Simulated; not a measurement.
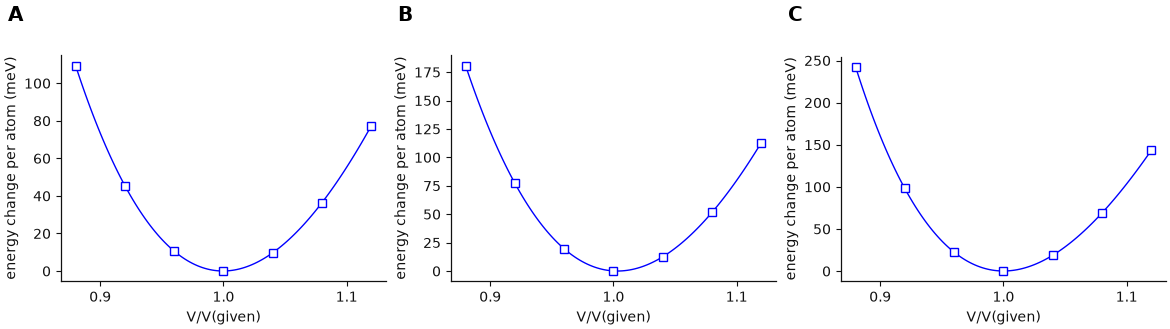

Each panel shows the energy change per atom against V/V(given) for one of these solids: Nb, Im-3m (No. 229), 18.0 Å³/atom; Pt, P6_3/mmc (No. 194), 15.4 Å³/atom; Ti, P6_3/mmc (No. 194), 17.3 Å³/atom.

How it was computed, with an electronic-structure code: plane-wave DFT, scalar-relativistic PAW made under PBE with cores redone for the functional, no dispersion; the given relaxed cell is scaled uniformly, energy at zero smearing counts from the unscaled cell, pressure at the given Fermi-Dirac smearing is positive in compression. Level: r2SCAN, spin-polarised.

Which panel belongs to which solid?

Answer. A is Ti (energy change per atom from 0 meV to 109 meV, V0 17.3 Å³/atom, B0 117 GPa); B is Nb (energy change per atom from 0 meV to 181 meV, V0 18.02 Å³/atom, B0 175 GPa); C is Pt (energy change per atom from 0 meV to 243 meV, V0 15.41 Å³/atom, B0 265 GPa).

For Pt, limits of the calculation: search for a lower magnetic state is off.

Cost: 21 timed runs behind this (r2SCAN equation of state) needed 7.9 to 39 s of wall time each (median 17 s), on 2 to 4 threads of Arm Neoverse V1 (where recorded). Some hosts were shared, so the times are rough. The program was a development build.
